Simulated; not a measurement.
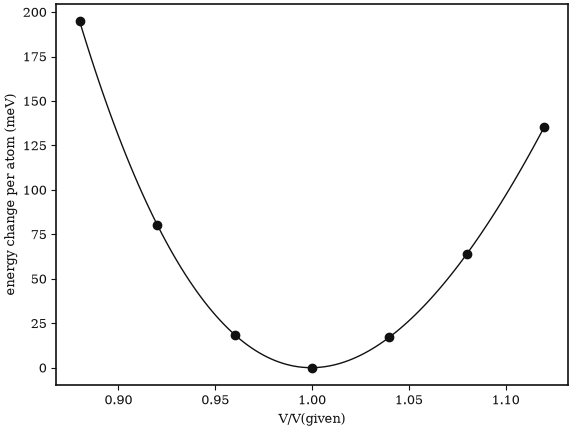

The picture above shows the energy change per atom against V/V(given).

Computed with an electronic-structure code: plane-wave DFT, scalar-relativistic PAW made under PBE with cores redone for the functional, no dispersion; the given relaxed cell is scaled uniformly, energy at zero smearing counts from the unscaled cell, pressure at the given Fermi-Dirac smearing is positive in compression. Level: PBE, no spin polarisation.

**For which of these solids was it computed?**
A. Ta, Fm-3m (No. 225), 18.8 Å³/atom
B. Ni, Fd-3m (No. 227), 16.6 Å³/atom
C. Fe, Fd-3m (No. 227), 14.5 Å³/atom

A, Ta: energy change per atom from 0 meV to 195 meV, V0 18.82 Å³/atom, B0 190 GPa. The others give: Fe, energy change per atom from 0 meV to 124 meV, V0 14.46 Å³/atom, B0 155 GPa; Ni, energy change per atom from 0.00 meV to 81.97 meV, V0 16.49 Å³/atom, B0 92.1 GPa.

For Fe, limits of the calculation: held non-magnetic: a magnetic state may lie lower.

For Ni, limits of the calculation: held non-magnetic: a magnetic state may lie lower.

Run times: 21 timed runs behind this (PBE equation of state) took 1.7 to 6.9 s of wall time each (median 4 s), on one thread of Intel Xeon Platinum 8259CL (Skylake/Cascade Lake). The hosts were shared with other jobs. The program was a development build.
